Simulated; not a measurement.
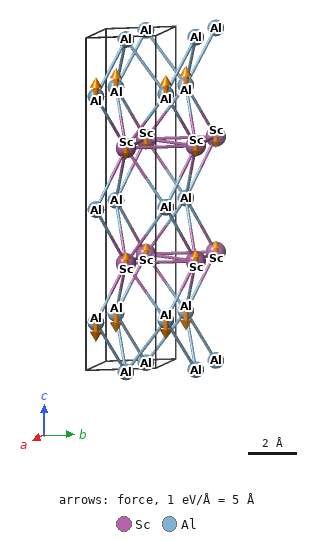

Starting geometry of a crystal of ScAl2 (a generated structure, set up in P-6m2) with the computed forces as orange arrows. A ball-and-stick model of the cell of the calculation, repeated 2 × 2 × 1 with one cell outlined, seen slightly off an axis.

Theory: DFT PBE, scalar-relativistic, plane waves, PAW.

The input:
```yaml
crystal:
  lattice:
    - [3.0555849527, 0.0, 0.0]
    - [-1.5277924764, 2.6462141925, 0.0]
    - [0.0, 0.0, 14.2436219754]
  atoms:
    - { symbol: Sc, position: [0.3333333333, 0.6666666667, 0.3267146964] }
    - { symbol: Sc, position: [0.3333333333, 0.6666666667, 0.6732853036] }
    - { symbol: Al, position: [0.3333333333, 0.6666666667, 0.0] }
    - { symbol: Al, position: [0.6666666667, 0.3333333333, 0.1599401777] }
    - { symbol: Al, position: [0.6666666667, 0.3333333333, 0.5] }
    - { symbol: Al, position: [0.6666666667, 0.3333333333, 0.8400598223] }
basis:
  ecutwfc: 420
kpoints:
  mp_grid: { grid: [12, 12, 4] }
hamiltonian:
  xc: pbe
scf:
  occupations: { method: gaussian, width: 0.1 }
output:
  forces: true
  stress: true
  eigenvalues: true
  write_density: true
  write_potential: true
  elf: true
  volumetric_format: npy
relax:
  adjacent_minimum: "off"
  f_tol: 0.01
  max_steps: 80
  cell: { stress_tol: 0.05 }
```

Launched with:
```bash
dft run input.yaml --threads 1 --pin off --max-ram 2560MiB --backend cpu --events-out ev --progress --plain --runs-dir out
```

### Is this structure relaxed? If not, where do the atoms go?

It isn't relaxed: the largest force vector, on Al atoms, is 0.17 eV/Å. The atoms end up moving mostly along the starting forces (cosine between the two patterns 0.96). The largest moves relative to the cell, 0.042 Å, are those of Al4 and Al6. Al4 goes along −c. Largest moves by element: Al 0.042 Å, Sc 0.010 Å. The volume changes by +0.8 %, with a = b 3.056 → 3.119 Å (+2.1 %), c 14.244 → 13.780 Å (−3.3 %). Near-neighbour distances that change, for instance: Al3–Al4 2.881 → 2.814 Å, Sc1–Sc1 3.056 → 3.119 Å, Sc1–Al5 3.034 → 2.983 Å. Bond angles that change, for instance: Al4–Al3–Al6 104.5° → 100.4°, Al3–Al4–Al3 64.0° → 67.3°, Sc1–Al5–Sc2 108.9° → 105.7°. The space group stays P-6m2 (No. 187). After 3 accepted moves (4 points after the start) the energy has fallen by 49.7 meV per cell of the calculation. The largest force component goes from 0.17 to 0.0061 eV/Å. Pressure: −0.11 GPa at the start and 0.01 GPa at the end. At 1 point the geometry stayed and the basis and grid were re-selected for the new cell (energy shift of 0.3 meV per cell of the calculation at most each time). The run took 41 s on 1 thread of Intel(R) Xeon(R) 6975P-C (Granite Rapids), with other jobs on the host, peak memory 0.5 GiB.
